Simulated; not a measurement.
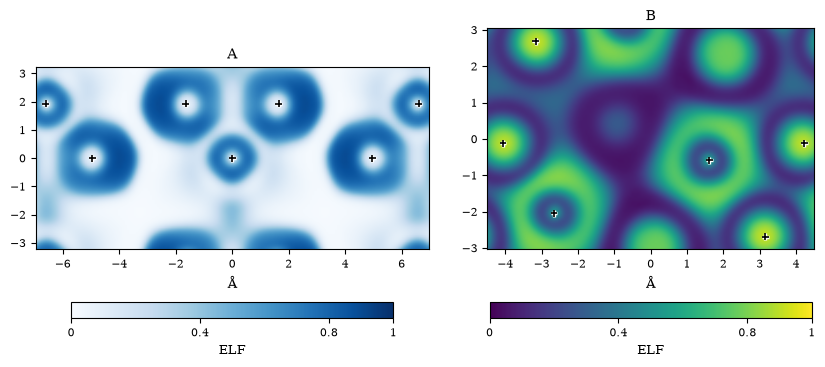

The ELF of 2 systems, each on a plane through atoms (crosses mark nuclei in the plane).

Level of theory: DFT, PAW plane waves, r2SCAN.

System 1: EuMn$_{2}$Si$_{2}$, the (111) plane of the conventional cell. Space group P1; a generated structure, not necessarily the stable one; not relaxed (largest force 1.7 eV/Å); computed pressure about 5 GPa in this cell; not the lowest SCF solution found, which lies 67 meV/atom lower; site moments Eu: +6.6 μB; Mn: −3.5 μB (×2) in one cell of 5 atoms, with smaller moments on Si (up to +0.08 μB) (ferrimagnetic (opposed moments on unlike sites) in this solution); no Hubbard U on the f states and no spin–orbit coupling; the program warned that a starting moment wasn't kept; spin-polarised.

System 2: MoSe$_{2}$, the (110) plane of the conventional cell. Space group P6₃/mmc; built by placing these elements on a known structure type; computed without spin polarisation.

```
Mo Se
1.0
     3.33053    0.00000    0.00000
    -1.66527    2.88433    0.00000
     0.00000    0.00000   13.21614
Mo Se
2 4
Direct
  0.33333 0.66667 0.75000
  0.66667 0.33333 0.25000
  0.33333 0.66667 0.12500
  0.66667 0.33333 0.62500
  0.33333 0.66667 0.37500
  0.66667 0.33333 0.87500
```

Question: Which map belongs to which system?

Answer: Panel A is system 2, MoSe$_{2}$: the plane holds Mo and Se. Mo–Se (2.54 Å): the ELF is about 0.50 at the midpoint. Panel B is system 1, EuMn$_{2}$Si$_{2}$: the plane holds Si and Mn. Mn–Si (2.38 Å): the ELF peaks at about 0.75 in the valence shell of Si, 0.9 Å from its nucleus, and is about 0.50 at the midpoint.

Timing: of two timed runs behind this (inputs of 5 to 6 atoms), the shorter took 69 s of wall time and the longer 2.2 min, on one thread (processor not recorded). The program was a development build.
